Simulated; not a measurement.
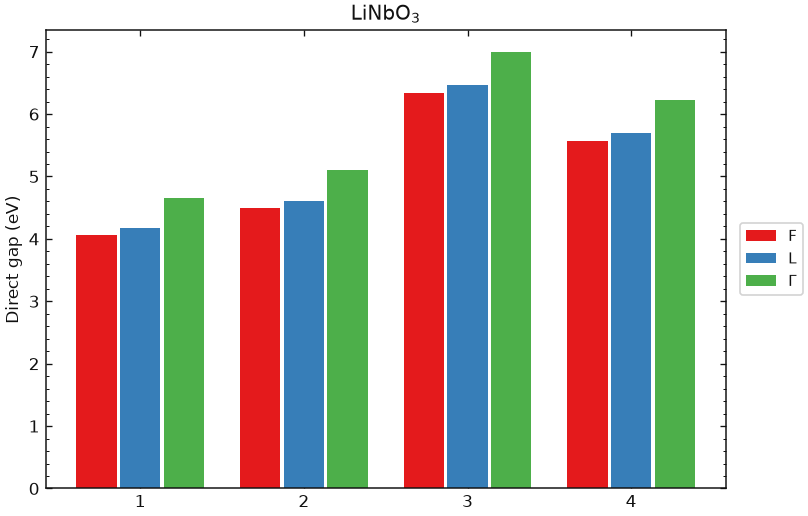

Direct gap at each named k point, by several methods on one cell of LiNbO3, space group R-3 (No. 148), 10 atoms in the primitive cell, relaxed with r2SCAN; a = 5.209 Å, c = 14.216 Å (hexagonal axes). All runs are without spin-orbit coupling and carry no moments. In reduced coordinates of the cell that was run, F is (0.5, 0.5, 0) and L is (0.5, 0, 0). The cell is at 4 GPa in PBE. The smallest gap is indirect or lies off these points.

Q: Which column is which method? They are PBE0, r2SCAN, PBE and HSE06.

A: 1 is PBE; 2 is r2SCAN; 3 is PBE0; 4 is HSE06.

| method | program | F (eV) | L (eV) | Γ (eV) |
| --- | --- | --- | --- | --- |
| PBE | unnamed code | 4.07 | 4.17 | 4.66 |
| r2SCAN | unnamed code | 4.49 | 4.60 | 5.10 |
| HSE06 | unnamed code | 5.57 | 5.70 | 6.22 |
| PBE0 | unnamed code | 6.34 | 6.47 | 6.99 |

Q: Does HSE06 open these direct gaps by one amount over PBE?

A: The shifts are +1.50 eV at F, +1.53 eV at L and +1.56 eV at Γ, and at points that aren't plotted +1.58 eV (Z), +1.51 eV (B) and +1.51 eV (Q): over the named points that both runs hold, a spread of 0.08 eV on a mean of 1.53 eV, so one shift describes them well.

Settings. PBE: built-in PAW set, 6×6×6 k mesh, 420 eV cutoff, Fermi-Dirac smearing of 0.02 eV. r2SCAN: built-in PAW set, 6×6×6 k mesh, 500 eV cutoff, fixed occupations. HSE06: built-in PAW set, 4×4×4 k mesh, 420 eV cutoff, fixed occupations. PBE0: built-in PAW set, 4×4×4 k mesh, 420 eV cutoff, fixed occupations.

The cell was built by a generator and needn't be a form met in nature. r2SCAN, HSE06 and PBE0: the PAW data sets were made with another functional. LDA, GGA and most meta-GGA functionals understate gaps. Over all k points computed the smallest gap is 4.02 eV in PBE, 4.42 eV in r2SCAN, 5.50 eV in HSE06 and 6.26 eV in PBE0. In reduced coordinates of the cell that was run, Z is (0.5, 0.5, 0.5), B is (0.766, 0.5, 0.234) and Q is (0.633, 0.367, 0).

Wall times with 10 atoms in the input: PBE band structure, 6.2 s on 2 threads; r2SCAN single point, 8.4 s on 2 threads; HSE06 single point, 91 s on one NVIDIA H100 GPU, with 2 threads; PBE0 single point, 95 s on one NVIDIA H100 GPU, with 2 threads. They ran on 2 threads of AMD EPYC 7R13 (Zen 3), plus one NVIDIA H100 GPU for 2 of the runs. The times give a sense of scale, and aren't a controlled comparison. The hosts were shared, and the program was a development build.
